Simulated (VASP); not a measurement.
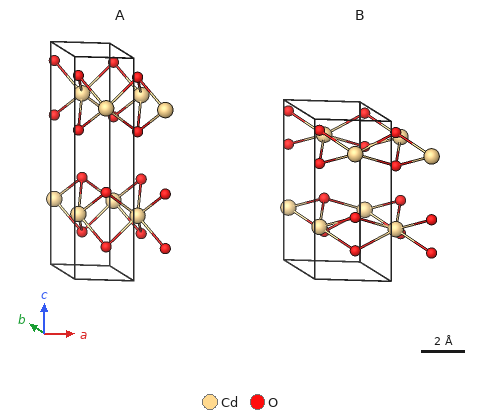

Two geometries of solid CdO$_{2}$ (a generated structure, set up in P6_3/mmc), drawn at one scale. One is the start of a relaxation, the other its converged end. The picture is a ball-and-stick view of the cell of the calculation, repeated 2 × 2 × 1 with one cell outlined, seen slightly off an axis.

Computed with VASP 6.6.1, Kohn-Sham DFT of a periodic cell, PBE, VASP PAW PBE potentials, recommended. (plane-wave cutoff 600 eV; k-point mesh 9 × 9 × 2; occupations gaussian; smearing width 0.1 eV; no spin polarisation)

Q: Which of the two is the end point?

A: Structure B is the relaxed one. The run lets cell and atoms move. The largest moves relative to the cell, 0.15 Å, are those of O atoms. Cd stays in place. The drawn cell changes as follows: a = b 2.833 → 3.655 Å (+29.0 %), c 11.019 → 7.923 Å (−28.1 %); the volume changes by +19.7 %. Near-neighbour distances that change, for instance: O–O 2.700 → 1.648 Å, Cd–Cd 2.833 → 3.655 Å, Cd–O 2.121 → 2.265 Å. Bond angles that change, for instance: O–Cd–O 83.8° → 107.6°, Cd–O–Cd 83.8° → 107.6°, O–Cd–O 134.6° → 124.5°. The space group stays P6_3/mmc (No. 194). Over 23 geometry steps the energy falls by 838 meV per atom. The largest force component goes from 1.3 to 0.038 eV/Å. The pressure goes from 30.70 to 0.14 GPa. At step 5 the optimiser overshot: the energy rose above the start, and later steps came back. The volume changes by over a tenth within one run on a fixed set of plane waves, so the end point should be relaxed again from the new cell.

Limits of the set-up: without a dispersion correction the spacing of layers or molecules that only dispersion holds together is unreliable.

Timing: the PBE cell relaxation behind this (6 atoms in its input) took 12 min (wall time) on one MPI rank of Intel Xeon Platinum 8559C (Emerald Rapids). Command: `mpirun -np 1 vasp_std > vasp.out`. The host was shared with other jobs, which can slow a run.
